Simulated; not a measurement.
## Two runs on TiO

System: TiO (2 atoms in the cell).
Method of the first run: Kohn-Sham DFT of a periodic cell, HSE06 form with a typed share of exact exchange, built-in PAW, no spin polarisation.

The structure was built on a prototype by a generator; it need not be a known phase. Text and figures count atoms from 1; the logs count them from 0 in places.

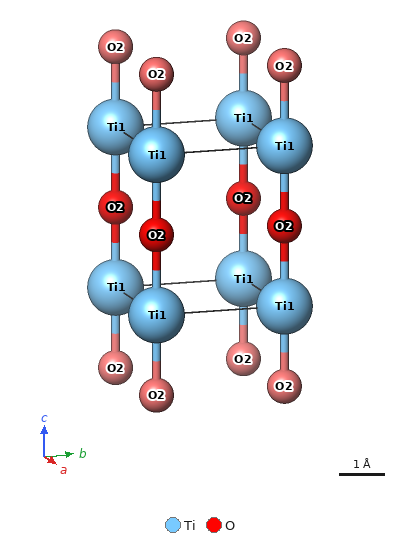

Fig. 1: The input geometry (ball-and-stick view of the cell of the calculation, seen slightly off an axis; neighbours outside the cell are drawn fainter; atoms are numbered from 1 in the order of the input). An atom can appear more than once, as a periodic image. Near neighbours in the periodic cell (some may lie outside the picture): Ti has 2 O at 1.84 Å; O has 2 Ti at 1.84 Å.

## The input, the first run
```yaml
crystal:
  lattice:
    - [3.00939, 0.0, 0.0]
    - [0.0, 3.00939, 0.0]
    - [0.0, 0.0, 3.68042]
  atoms:
    - { symbol: Ti, position: [0.0, 0.0, 0.0] }
    - { symbol: O, position: [0.0, 0.0, 0.5] }
hamiltonian:
  xc: { exchange: pbe, correlation: pbe, exx: { coeff: 0.5, omega: 0.2 } }
  pseudopotentials: { kind: paw }
kpoints:
  mp_grid: { grid: [5, 5, 4] }
scf:
  occupations: { method: fermi_dirac, width: 0.05 }
output:
  forces: true
  stress: true
  eigenvalues: true
```

Command:
```bash
dft run input.yaml --threads 2 --pin off --max-ram 5632MiB --backend cpu --events-out ev --progress --plain --runs-dir out
```

Hardware: 2 threads of Arm Neoverse V2, 24 GiB of memory available, shared host.

## Output, shortened to warnings, some set-up lines, iterations and results (the first run)
```
Warning: output.stress: scf.convergence.dr2_threshold = 1e-7 eV (the SCF's general default) is looser than the 2e-10 eV advised for a printed stress (1e-10 eV for each atom of the cell: 2). What an SCF threshold leaves in a stress goes as its square root, and in the free energy as the threshold itself, and one threshold admits the most on a small cell: of the crystals measured, under no hybrid …
Warning: output.stress: scf.exx.energy_threshold = 1e-6 eV is looser than the 2e-8 eV advised for a stress under a hybrid functional (1e-8 eV for each atom of the cell: 2). Every SCF of the exchange loop can meet its threshold on dr2 while the loop round them stops early: no threshold on dr2 bounds what that leaves in the stress. Set scf.exx.energy_threshold to 2e-8 eV or tighter. The threshold …
Basis set: ecut = 420 eV, 629 PW (Γ), exchange–correlation on 48×48×50 points (8 copies of the dense FFT grid, shifted against one another)
Symmetry: 16 space group operations
k-points: 18 of 100
Initial density: superposition of atomic densities (neutral atoms: chi_scale 0, normalization atom), corrected by the library's trained network
[...]
SCF iter   1: F=—  HF=-3067.577615 eV  |F-HF|=—  |Δ(HF+E_count)|=         —  Δρ=1.05e-2  dr2=4.62e-2  ethr=1.77e-3  ⟨swp⟩=5.0  Hψ=918  notcnv=0
SCF iter   2: F=—  HF=-3067.569073 eV  |F-HF|=—  |Δ(HF+E_count)|=   8.54e-3  Δρ=5.98e-3  dr2=9.35e-3  ethr=2.57e-4  ⟨swp⟩=3.0  Hψ=496  notcnv=0  defer=1
SCF iter   3: F=—  HF=-3067.566290 eV  |F-HF|=—  |Δ(HF+E_count)|=   2.78e-3  Δρ=1.65e-3  dr2=1.27e-3  ethr=5.19e-5  ⟨swp⟩=3.2  Hψ=558  notcnv=0
SCF iter   4: F=—  HF=-3067.566166 eV  |F-HF|=—  |Δ(HF+E_count)|=   1.25e-4  Δρ=6.16e-4  dr2=1.08e-4  ethr=5.50e-7  ⟨swp⟩=2.8  Hψ=884  notcnv=0
SCF iter   5: F=—  HF=-3067.566160 eV  |F-HF|=—  |Δ(HF+E_count)|=   5.97e-6  Δρ=1.73e-4  dr2=4.70e-6  ethr=5.50e-7  ⟨swp⟩=3.0  Hψ=479  notcnv=0
[... 22 lines ...]
SCF iter   1: F=—  HF=-3065.813091 eV  |F-HF|=—  |Δ(HF+E_count)|=         —  Δρ=3.85e-5  dr2=2.69e-7  ethr=7.82e-8  ⟨swp⟩=3.9  Hψ=563  notcnv=0
SCF iter   2: F=—  HF=-3065.813092 eV  |F-HF|=—  |Δ(HF+E_count)|=   3.52e-7  Δρ=2.82e-5  dr2=1.07e-7  ethr=7.89e-10  ⟨swp⟩=3.8  Hψ=544  notcnv=0
SCF iter   3: F=—  HF=-3065.813092 eV  |F-HF|=—  |Δ(HF+E_count)|=   4.83e-8  Δρ=1.20e-5  dr2=5.31e-8  ethr=4.12e-10  ⟨swp⟩=4.0  Hψ=609  notcnv=0
SCF iter   4: F=-3065.813092 eV  HF=-3065.813092 eV  |F-HF|=2.72e-9  |Δ(HF+E_count)|=   1.33e-8  Δρ=3.66e-6  dr2=3.07e-9  ethr=2.45e-10  ⟨swp⟩=3.1  Hψ=489  notcnv=0
SCF 4 converged in 4 iterations: F = -3065.813092 eV  dr2 = 3.07e-9
  Residual-converged pass: ⟨swp⟩=3.1  Hψ=481  notcnv=0  max |occ|·‖R‖ = 2.4e-6 eV (tolerance 2.4e-6 eV)  dr2=3.17e-9  dr2_onsite=7.59e-10  max |Δocc| = 2.5e-14
hybrid outer 3: dexx = +9.824e-7 eV, tail = 1.54e-8 eV, Δε = 1.94e-3 eV (about 1.99e-4 eV left of the loop's levels), ΔF = 8.05e-32 eV/Å (tail 4.60e-32)
hybrid SCF converged: 3 outer / 19 inner (+9 warm-up), last move |dexx| = 9.82e-7 eV, tail = 1.54e-8 eV
Stability not checked: this state was not tested for a lower state beside it, because the functional holds exact exchange (a hybrid, or Hartree-Fock), whose exchange loop this test does not read (fock_operator; see scf.lower_state_search)
Free energy (F): -3065.813092 eV
Frozen-core exchange: fock
Harris-Foulkes:  -3065.813092 eV  (|F-HF|=2.72e-9)
Internal energy: -3065.813091 eV  (E = F + TS)
E sigma→0 (E₀):  -3065.813091 eV
Entropy (-TS):   -0.000001 eV (-0.001 meV/atom)
Fermi energy:    7.262978 eV
--- Per-component energies (eV) ---
  E_band       = -334.155553
  E_kinetic    = 444.790294
  E_local      = -1481.061672  (includes V_loc(G=0)·N_el)
  E_nonlocal   = 47.094243
  E_hartree    = 573.602031
  E_xc         = -103.059863
  E_vxc        = -126.897924  (∫ρ·V_xc dr)
  E_exx        = -117.120877  (= α·E_x^exact, valence–valence)
  E_paw        = -1151.383170  (= ΣΔE_a)
  E_vpaw       = -131.046524  (= ΣTr[D̂ρ^β])
  E_aug_tail   = 0.002440  (compensation charges beyond the density's cutoff)
  E_ewald      = -1278.285588
  E_core_change = -0.390926  (= ΣΔE_core)
  E_smearing   = -0.000001  (= −TS)
  E_closure    = -0.000001  (closes the sum)
  Σ components = -3065.813092   (vs F -3065.813092, Δ=-4.55e-13)
--- Forces (eV/Å), atoms counted from 1 ---
  atom   1  Ti    -0.00000000     0.00000000     0.00000000
  atom   2  O      0.00000000    -0.00000000     0.00000000
  max |Σ_I F_I| component: 1.23e-29 eV/Å
--- Stress (GPa, compression-positive) ---
       -0.528248       0.000000       0.000000
        0.000000      -0.528248       0.000000
        0.000000       0.000000     -21.829551
  P = ⅓ Tr σ = -7.6287 GPa (-76.287 kbar)
```

The second run used a changed input.

## The two runs side by side

| quantity | the first run | the second run |
| --- | --- | --- |
| outcome | converged | converged |
| free energy per atom (eV) | −1532.9065 | −1533.0240 |
| gap on the mesh (eV) | 1.13 | 0.70 |
| pressure (GPa) | −7.63 | −6.17 |
| largest force (eV/Å) | 0.000 | 0.000 |
| SCF iterations | 28 | 31 |
| irreducible k-points | 18 | 18 |
| plane waves at Γ | 629 | 629 |
| wall time (shared host) | 11 s | 11 s |

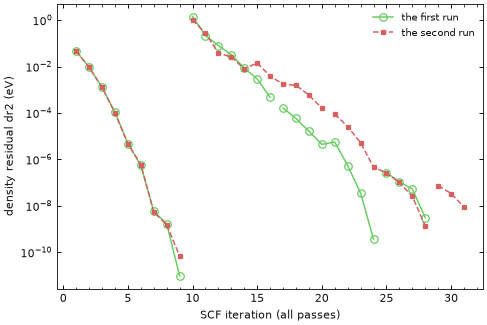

Fig. 2: Convergence of the two runs: density residual dr2 against the SCF iteration. A break in a curve parts two SCF passes. The first run takes 28 iterations in all, and the second run takes 31.

What was changed in the input?

The change (lines with − go, lines with + come):
```diff
-  xc: { exchange: pbe, correlation: pbe, exx: { coeff: 0.5, omega: 0.2 } }
+  xc: { exchange: pbe, correlation: pbe, exx: { coeff: 0.4, omega: 0.2 } }
```

The total energies belong to different methods, so their difference says nothing on which is more stable or more accurate. The gap on the mesh goes from 1.13 to 0.70 eV. The pressure goes from −7.63 to −6.17 GPa. The SCF takes 31 iterations against 28.

## Output, shortened to warnings, some set-up lines, iterations and results (the second run)
```
Warning: output.stress: scf.convergence.dr2_threshold = 1e-7 eV (the SCF's general default) is looser than the 2e-10 eV advised for a printed stress (1e-10 eV for each atom of the cell: 2). What an SCF threshold leaves in a stress goes as its square root, and in the free energy as the threshold itself, and one threshold admits the most on a small cell: of the crystals measured, under no hybrid …
Warning: output.stress: scf.exx.energy_threshold = 1e-6 eV is looser than the 2e-8 eV advised for a stress under a hybrid functional (1e-8 eV for each atom of the cell: 2). Every SCF of the exchange loop can meet its threshold on dr2 while the loop round them stops early: no threshold on dr2 bounds what that leaves in the stress. Set scf.exx.energy_threshold to 2e-8 eV or tighter. The threshold …
Basis set: ecut = 420 eV, 629 PW (Γ), exchange–correlation on 48×48×50 points (8 copies of the dense FFT grid, shifted against one another)
Symmetry: 16 space group operations
k-points: 18 of 100
Initial density: superposition of atomic densities (neutral atoms: chi_scale 0, normalization atom), corrected by the library's trained network
[...]
SCF iter   1: F=—  HF=-3067.576213 eV  |F-HF|=—  |Δ(HF+E_count)|=         —  Δρ=1.05e-2  dr2=4.58e-2  ethr=1.77e-3  ⟨swp⟩=5.0  Hψ=917  notcnv=0
SCF iter   2: F=—  HF=-3067.567767 eV  |F-HF|=—  |Δ(HF+E_count)|=   8.45e-3  Δρ=5.96e-3  dr2=9.33e-3  ethr=2.54e-4  ⟨swp⟩=2.9  Hψ=494  notcnv=0  defer=1
SCF iter   3: F=—  HF=-3067.564971 eV  |F-HF|=—  |Δ(HF+E_count)|=   2.80e-3  Δρ=1.64e-3  dr2=1.26e-3  ethr=5.18e-5  ⟨swp⟩=3.2  Hψ=560  notcnv=0
SCF iter   4: F=—  HF=-3067.564848 eV  |F-HF|=—  |Δ(HF+E_count)|=   1.24e-4  Δρ=5.90e-4  dr2=9.81e-5  ethr=4.98e-7  ⟨swp⟩=2.9  Hψ=884  notcnv=0
SCF iter   5: F=—  HF=-3067.564844 eV  |F-HF|=—  |Δ(HF+E_count)|=   3.41e-6  Δρ=1.67e-4  dr2=4.76e-6  ethr=4.98e-7  ⟨swp⟩=3.0  Hψ=479  notcnv=0
[... 25 lines ...]
SCF 3 converged in 8 iterations: F = -3066.047904 eV  dr2 = 1.36e-9
SCF iter   1: F=—  HF=-3066.047907 eV  |F-HF|=—  |Δ(HF+E_count)|=         —  Δρ=2.21e-5  dr2=7.47e-8  ethr=2.71e-8  ⟨swp⟩=3.6  Hψ=557  notcnv=0
SCF iter   2: F=—  HF=-3066.047907 eV  |F-HF|=—  |Δ(HF+E_count)|=   1.32e-7  Δρ=1.73e-5  dr2=3.39e-8  ethr=2.15e-10  ⟨swp⟩=4.1  Hψ=546  notcnv=0
SCF iter   3: F=-3066.047907 eV  HF=-3066.047907 eV  |F-HF|=7.32e-9  |Δ(HF+E_count)|=   1.36e-8  Δρ=5.25e-6  dr2=8.85e-9  ethr=1.40e-10  ⟨swp⟩=4.2  Hψ=610  notcnv=0
SCF 4 converged in 3 iterations: F = -3066.047907 eV  dr2 = 8.85e-9
  Residual-converged pass: ⟨swp⟩=2.7  Hψ=418  notcnv=0  max |occ|·‖R‖ = 2.4e-6 eV (tolerance 2.4e-6 eV)  dr2=8.85e-9  dr2_onsite=1.50e-9  max |Δocc| = 7.1e-14
hybrid outer 3: dexx = +3.353e-7 eV, tail = 2.25e-8 eV, Δε = 1.07e-3 eV (about 1.81e-4 eV left of the loop's levels), ΔF = 8.10e-31 eV/Å (tail 3.77e-31)
at 1 of the mixer's solves, all of them in the SCFs whose states led to this one, it left a direction of its history that read negative out of its fit and stepped the other way along it
hybrid SCF converged: 3 outer / 22 inner (+9 warm-up), last move |dexx| = 3.35e-7 eV, tail = 2.25e-8 eV
Stability not checked: this state was not tested for a lower state beside it, because the functional holds exact exchange (a hybrid, or Hartree-Fock), whose exchange loop this test does not read (fock_operator; see scf.lower_state_search)
Free energy (F): -3066.047907 eV
Frozen-core exchange: fock
Harris-Foulkes:  -3066.047907 eV  (|F-HF|=7.32e-9)
Internal energy: -3066.047855 eV  (E = F + TS)
E sigma→0 (E₀):  -3066.047881 eV
Entropy (-TS):   -0.000052 eV (-0.026 meV/atom)
Fermi energy:    7.172566 eV
--- Per-component energies (eV) ---
  E_band       = -316.557239
  E_kinetic    = 444.733363
  E_local      = -1485.045544  (includes V_loc(G=0)·N_el)
  E_nonlocal   = 48.591808
  E_hartree    = 576.240303
  E_xc         = -116.461904
  E_vxc        = -144.408082  (∫ρ·V_xc dr)
  E_exx        = -93.649232  (= α·E_x^exact, valence–valence)
  E_paw        = -1161.858768  (= ΣΔE_a)
  E_vpaw       = -145.616436  (= ΣTr[D̂ρ^β])
  E_aug_tail   = 0.002447  (compensation charges beyond the density's cutoff)
  E_ewald      = -1278.285588
  E_core_change = -0.314738  (= ΣΔE_core)
  E_smearing   = -0.000052  (= −TS)
  E_closure    = -0.000000  (closes the sum)
  Σ components = -3066.047907   (vs F -3066.047907, Δ=0.00e0)
--- Forces (eV/Å), atoms counted from 1 ---
  atom   1  Ti    -0.00000000    -0.00000000     0.00000000
  atom   2  O      0.00000000    -0.00000000     0.00000000
  max |Σ_I F_I| component: 1.24e-29 eV/Å
--- Stress (GPa, compression-positive) ---
       -0.259965       0.000000       0.000000
        0.000000      -0.259965      -0.000000
        0.000000      -0.000000     -17.976058
  P = ⅓ Tr σ = -6.1653 GPa (-61.653 kbar)
```

For both runs: Warnings: the exchange loop's threshold is looser than advised for the stress; the SCF threshold is looser than advised for the printed stress.
